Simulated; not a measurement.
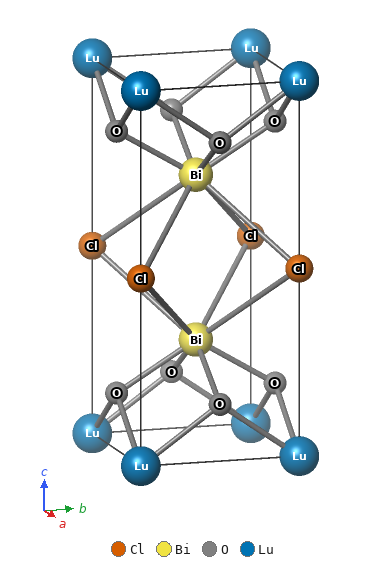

Crystal structure, ball-and-stick style, seen slightly off an axis. The conventional unit cell is drawn as a box. Cell: a = 3.83 Å, b = 3.83 Å, c = 8.86 Å, α = 90.00°, β = 90.00°, γ = 90.00°.

Provenance: a generated cell, made by putting these elements into a known structure type (the compound may or may not exist in this form); not relaxed. An electronic-structure calculation with the program was run on it.

Caption:

The material is LuBi₂ClO₄. Symmetry: P4/mmm (No. 123), primitive tetragonal lattice. With Z = 1, the cell contains 1 Lu, 2 Bi, 1 Cl, 4 O. Each Cl is bonded to eight Bi in a cubic arrangement at about 3.3 Å. The coordination shell of Bi holds four Cl and four O (about 3.3 Å to Cl, 2.2 Å to O). The neighbours of O are two Bi and two Lu in a distorted tetrahedral arrangement (about 2.2 Å to Bi, 2.3 Å to Lu). The neighbours of Lu are eight O in a cubic arrangement at about 2.3 Å. The bonds build a three-dimensional framework.

Theory: DFT, PAW plane waves, r2SCAN. Numerical settings: plane-wave cutoff 500 eV, k-points on a 7×7×3 grid, Gaussian smearing of 0.017 eV, no spin polarisation.

Does it come out as a metal, or with a gap?

A semiconductor at this level, with a gap of 1.83 eV on the k-mesh.

What charge does Bader's analysis assign to each element?

Lu +2.27 e; Bi +1.87 e; Cl -0.78 e; O -1.31 e.

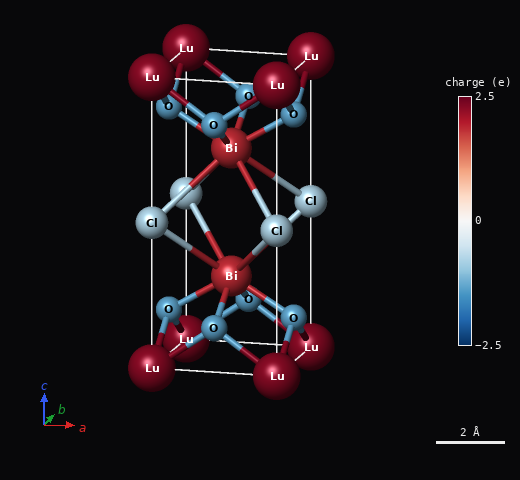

The atoms coloured by those charges. The run's cell of 8 atoms is drawn.

Is this an equilibrium geometry for the method given?

No. The largest force is 0.55 eV/Å, on Bi. The pressure is -0.2 GPa, so the cell would contract.

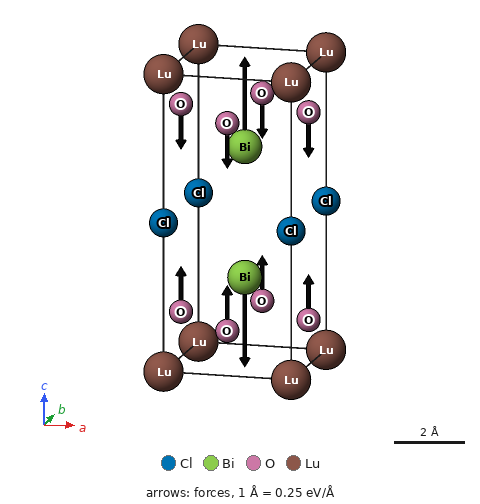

The forces as arrows. The run's cell of 8 atoms is drawn.

The run behind this (8 atoms in its input) took 58 s of wall time on one thread (processor not recorded). The program was a development build.
